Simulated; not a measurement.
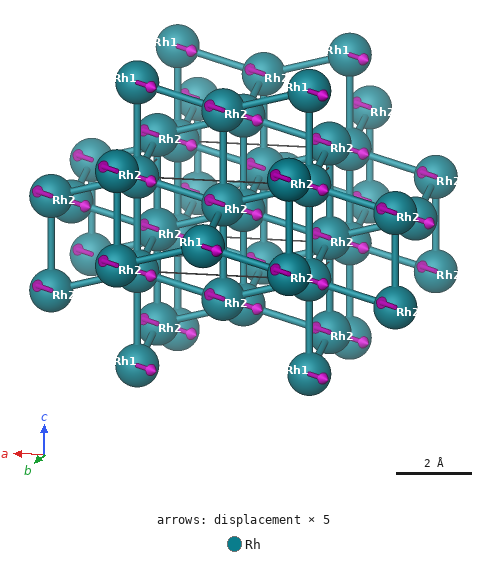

A relaxation of solid Rh (a generated structure, set up in I4_1/amd). The starting structure is drawn; purple arrows show the displacements (the part carried along by the change of the cell is left out), magnified 5 times.

Style: ball-and-stick. Shown: the conventional cell (2 times the calculation's cell), from a free direction. Lengths and directions refer to the drawn axes.

Phase: beta-Sn type.

Theory: DFT, PBE, plane waves (420 eV) with PAW, scalar-relativistic. Settings: plane-wave cutoff 420 eV; k-point mesh 14 × 14 × 9; occupations fermi dirac; smearing width 0.05 eV; collinear spin; cell and atoms relaxed; force threshold 0.01 eV/Å; at most 60 steps.

**Describe the change and its energy.**

The largest moves relative to the cell, 0.20 Å, are those of Rh1 and Rh2. Rh1 goes along [−1 1 0]. The volume changes by −2.3 %, with a = b 4.729 → 5.166 Å (+9.2 %), c 2.582 → 2.724 Å (+5.5 %), α 90.0° → 74.7°, β 90.0° → 74.7°, γ 90.0° → 54.3°. Among the contacts that change: Rh1–Rh1 3.585 → 2.724 Å, Rh1–Rh2 3.057 → 2.700 Å, Rh1–Rh2 (another image) 2.451 → 2.700 Å, Rh1–Rh1 (another image) 2.582 → 2.724 Å. New near contacts form: Rh1–Rh1 (3.58 → 2.72 Å), Rh2–Rh2 (3.58 → 2.72 Å). Bond angles that change, for instance: Rh2–Rh1–Rh2 94.0° → 146.1°, Rh2–Rh1–Rh2 94.0° → 60.6°, Rh1–Rh1–Rh2 105.3° → 90.0°. The space group (tolerance 0.01 Å) goes from I4_1/amd (No. 141) to P6_3/mmc (No. 194). Over 33 accepted moves (39 points after the start) the energy falls by 587 meV per atom. Largest force component: 0.00048 eV/Å at the start, 0.00015 eV/Å at the end. Pressure: 18.90 GPa at the start and 0.02 GPa at the end. The line search rejected the trial steps at points 20, 30 of the run, counted from 0. At 4 points the geometry stayed and the basis and grid were re-selected for the new cell (energy shift of 45.0 meV per atom at most each time). The program noted that the starting moments weren't kept.

Timing: a run of the PBE relaxation behind this (2 atoms in its input) took 10 min on 2 threads of Arm Neoverse V2, with a peak memory of 0.7 GiB. The command was `dft run input.yaml --threads 2 --pin off --max-ram 6144MiB --backend cpu --events-out ev --progress --plain --runs-dir out`. The host was shared, and the program was a development build.
